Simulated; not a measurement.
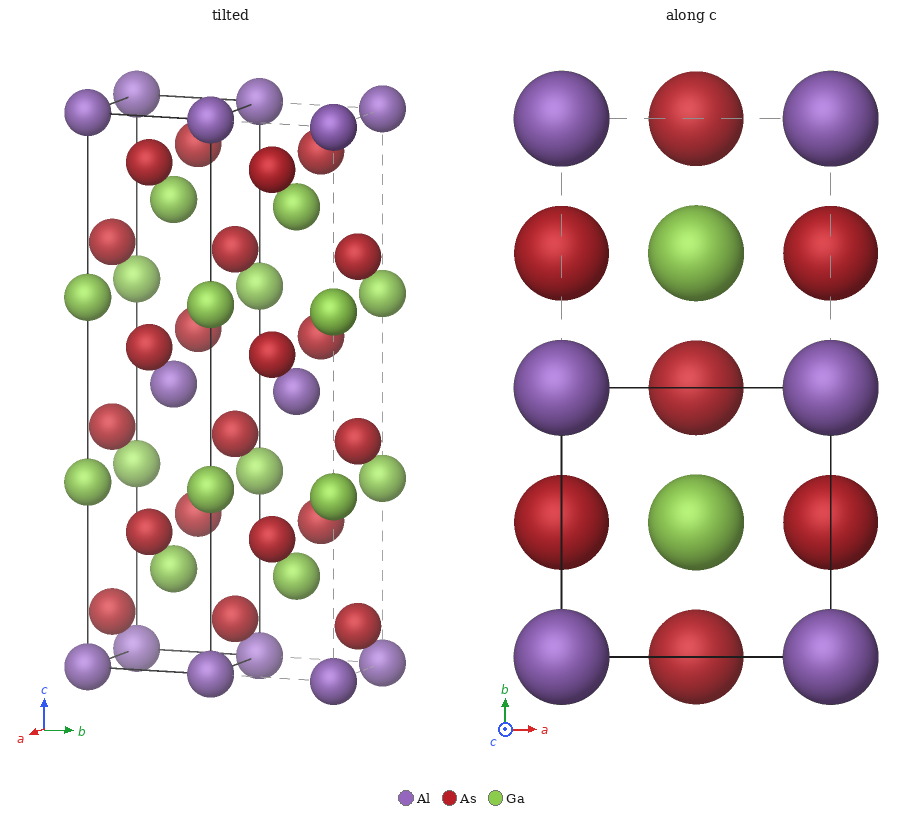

Crystal structure, spheres-only style, seen slightly off an axis and along the c axis. Solid lines give the conventional unit cell, repeated here 1×2×1 times.

AlGa$_{2}$As$_{3}$, space group I-4m2 (No. 119), a = 4.01 Å, b = 4.01 Å, c = 17.00 Å, α = 90.00°, β = 90.00°, γ = 90.00°.

Computational set-up: difference of finished runs, DFT, PBE0, plane waves, PAW, E_cut = 420 eV.

**Predict the gap.**

A semiconductor at this level, with a gap of 2.33 eV.

Its origin is a structure type filled with these elements by a generator (whether the compound takes this form wasn't checked). Earlier steps of the study, as a rule a relaxation of our own, may have changed the cell and positions, so they can lie some per cent off the listed ones. It was the input of a calculation with the program.
